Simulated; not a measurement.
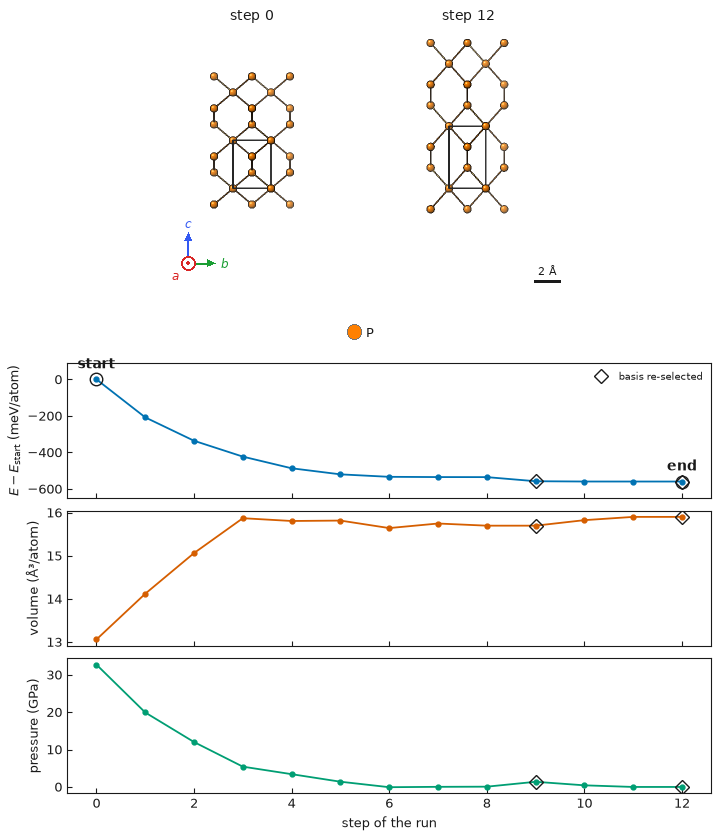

First and last geometry of a relaxation of crystalline P (a generated structure, set up in P6_422) (coarse preliminary run), with the history of the run. Style: ball-and-stick. Shown: the cell of the calculation, repeated 1 × 1 × 2 with one cell outlined, along the a axis.

Theory: DFT PBE, scalar-relativistic, plane waves, PAW. Set-up: plane-wave cutoff 420 eV; k-point mesh 6 × 6 × 4; occupations gaussian; smearing width 0.1 eV; no spin polarisation; cell and atoms relaxed; force threshold 0.04 eV/Å; at most 70 steps.

> Did the run converge, and what did it change?

It converged. The atoms keep their places relative to the cell (all moves are under 0.005 Å). The volume changes by +21.8 %, with a = b 3.457 → 3.348 Å (−3.2 %), c 3.785 → 4.915 Å (+29.8 %). Near-neighbour distances that change, for instance: P–P 2.140 → 2.342 Å. Bond angles that change, for instance: P–P–P 107.7° → 91.2°, P–P–P 91.2° → 103.5°, P–P–P 132.4° → 138.1°. The space group stays P6_422 (No. 181). After 10 accepted moves (12 points after the start) the energy has fallen by 560 meV per atom. All forces vanish by symmetry, so only the cell relaxes. The pressure goes from 32.71 to −0.02 GPa. The SCF was repeated twice at an unchanged geometry on a basis and grid sized afresh for the cell, which shifted the energy by 22.5 meV per atom at most.

```tsv
step	E − E(0), meV/atom	pressure, GPa	volume, Å³/atom	note
0	0.00	32.71	13.058	
1	-208.18	19.91	14.119	
2	-336.38	12.00	15.062	
3	-423.18	5.41	15.871	
4	-487.08	3.40	15.806	
5	-520.37	1.38	15.816	
6	-533.92	-0.09	15.642	
7	-535.27	0.01	15.748	
8	-535.53	0.05	15.698	
9	-558.04	1.36	15.698	same geometry, new basis
10	-559.62	0.41	15.825	
11	-559.71	-0.02	15.901	
12	-559.75	-0.02	15.901	same geometry, new basis
```

Limits of the set-up: the k-point mesh may be coarse for a cell with partly filled bands.

Cost: the PBE cell relaxation behind this (3 atoms in its input) took 21 s on one thread of Arm Neoverse V1, with a peak memory of 0.29 GiB. The command was `dft run input.yaml --threads 1 --pin off --max-ram 2560MiB --backend cpu --events-out ev --progress --plain --runs-dir out`. The host was shared, so the time is rough. The program was a development build.
